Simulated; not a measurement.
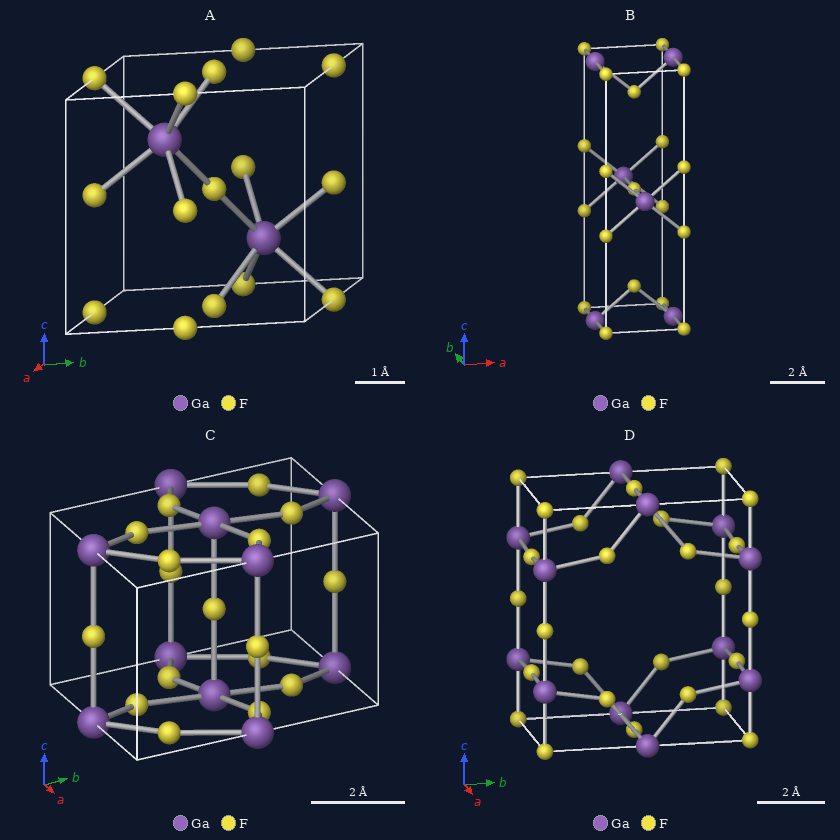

Four structures of GaF3, each relaxed to rest (conventional cells in solid outline, small ones repeated, each panel with its own scale). Method: DFT PBE, scalar-relativistic, plane waves, PAW, without spin polarisation.

**Name the structure in each panel.**

A: 8 atoms a cell on a primitive hexagonal lattice, P6_3/mmc; B: 8 atoms a cell on a body-centred orthorhombic lattice, Immm; C: 12 atoms a cell on a primitive hexagonal lattice, P6/mmm; D: 12 atoms a cell on a primitive orthorhombic lattice, Pmmm.

**Rank them by energy, lowest first.**

C, then B (+41 meV/atom), D (+59 meV/atom) and A (+200 meV/atom), energies at zero smearing.

**Collect the results in a table.**

| panel | structure | E − E(lowest) (meV/atom) | volume (Å³/atom) | gap (eV) |
| --- | --- | --- | --- | --- |
| C | P6/mmm | 0 | 15.0 | 4.36 |
| B | Immm | 41 | 14.2 | 4.90 |
| D | Pmmm | 59 | 15.1 | 3.92 |
| A | P6_3/mmc | 200 | 14.2 | 2.70 |

Some of these may be structure types tried for this composition rather than known phases, and the most stable form need not be among them. Gaps are taken on the k-mesh, the band path or extra points of each run.

Run times: 4 timed runs behind this (PBE cell relaxation; inputs of 4 to 12 atoms) took 30 s to 3.3 min of wall time each, on one thread of Arm Neoverse V1 or Intel Xeon 6975P-C (Granite Rapids). The hosts were shared with other jobs. The program was a development build.
